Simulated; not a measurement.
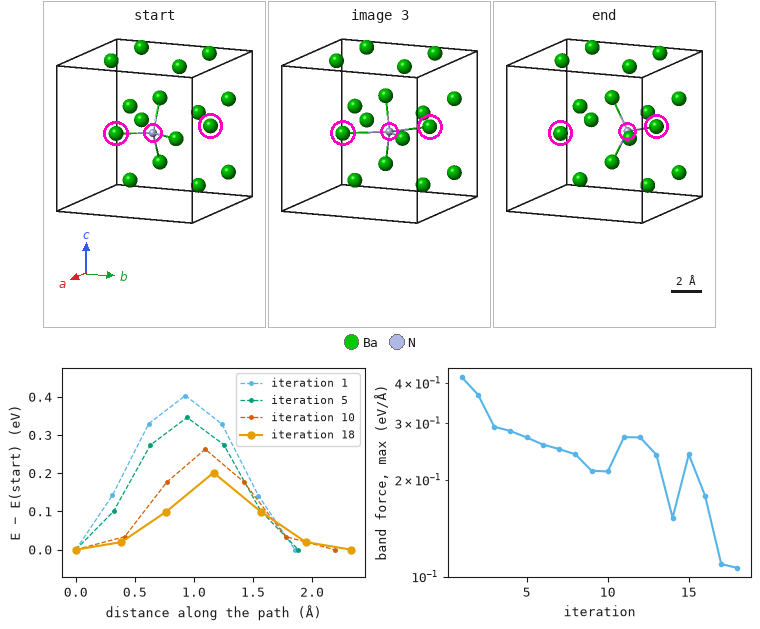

A search for the minimum-energy path of Ba with an interstitial N (17 atoms in the cell) by the nudged elastic band. Images are numbered from 0 (start) to 6 (end). The plot follows the band through its iterations. Style: ball-and-stick. Shown: the simulation cell (origin moved), slightly off an axis. The atoms that move most are ringed. Bonds to atoms that aren't drawn are left out.

Computed with DFT PBE, scalar-relativistic, plane waves, PAW. Set-up: plane-wave cutoff 420 eV; k-point mesh 2 × 2 × 2; Fermi-Dirac smearing 0.15 eV; 5 movable images; climbing image; force threshold 0.05 eV/Å; iteration limit 18; optimiser FIRE; starting path by straight interpolation.

Judge this run.

Answer. The result isn't final. The band hadn't converged when the run stopped after 18 iterations. The largest component of the band force went from 0.42 to 0.11 eV/Å. The barrier read from it is provisional, though the highest image hardly moved in the last two iterations. The first iteration put the highest image at 0.404 eV. The barrier is about 0.202 eV in both directions, with image 3 at the top; the ends have the same energy.

Time and hardware: the PBE path search behind this (17 atoms in its input) lasted 38 min of wall time on 4 threads of AMD EPYC 7R43 (Zen 3), with a peak memory of 6 GiB. Launch command: `dft run input.yaml --threads 4 --pin off --max-ram 10240MiB --backend cpu --events-out ev --progress --plain --runs-dir out`. The host was shared with other jobs. The program was a development build.
